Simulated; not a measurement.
```
CELL_PARAMETERS angstrom
3.72392 0.00000 0.00000
0.00000 3.72392 0.00000
0.00000 0.00000 4.96165
ATOMIC_POSITIONS crystal
O 0.50000 0.50000 0.00000
O 0.00000 0.00000 0.00000
Sc 0.50000 0.00000 0.81555
Sc 0.00000 0.50000 0.18445
F 0.50000 0.00000 0.41751
F 0.00000 0.50000 0.58249
```

Space group P4/nmm; started from the PbFCl prototype, which need not be the ambient phase.

The calculation used an electronic-structure code, DFT, r2SCAN+rVV10, plane waves, PAW.

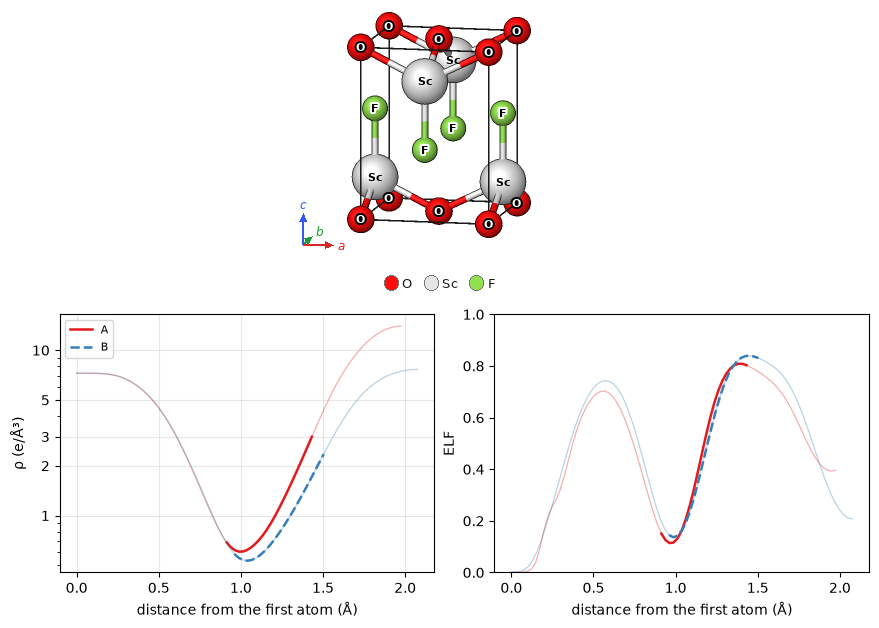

ScOF. Valence pseudo-density and ELF along straight lines between neighbouring atoms. Thin, pale parts lie inside the atomic spheres. The structure is drawn too.

The density is the valence pseudo-density of a PAW calculation; it isn't the true density close to the nuclei.

Q: Which curve belongs to which contact (Sc–F and Sc–O)? The first atom named is at distance zero.

A: Curve A: Sc–F (1.97 Å): the density is about 0.6 e/Å³ at the midpoint; the ELF peaks at about 0.80 in the valence shell of F, 0.6 Å from its nucleus, and drops to about 0.10 between the two atoms: no shared electron pair shows on this line. Curve B: Sc–O (2.07 Å): ρ at the midpoint is about 0.53 e/Å³; the ELF peaks at about 0.85 in the valence shell of O, 0.6 Å from its nucleus, and is about 0.15 at the midpoint; no shared electron pair shows on this line.

Timing: the r2SCAN+rVV10 relaxation behind this (6 atoms in its input) took 45 s on 2 threads of Intel Xeon Platinum 8488C (Sapphire Rapids), with a peak memory of 0.68 GiB. Launch command: `dft run input.yaml --threads 2 --pin off --max-ram 2211MiB --backend cpu --events-out ev --progress --plain --runs-dir out`. The host was shared, so the time is rough. The program was a development build.
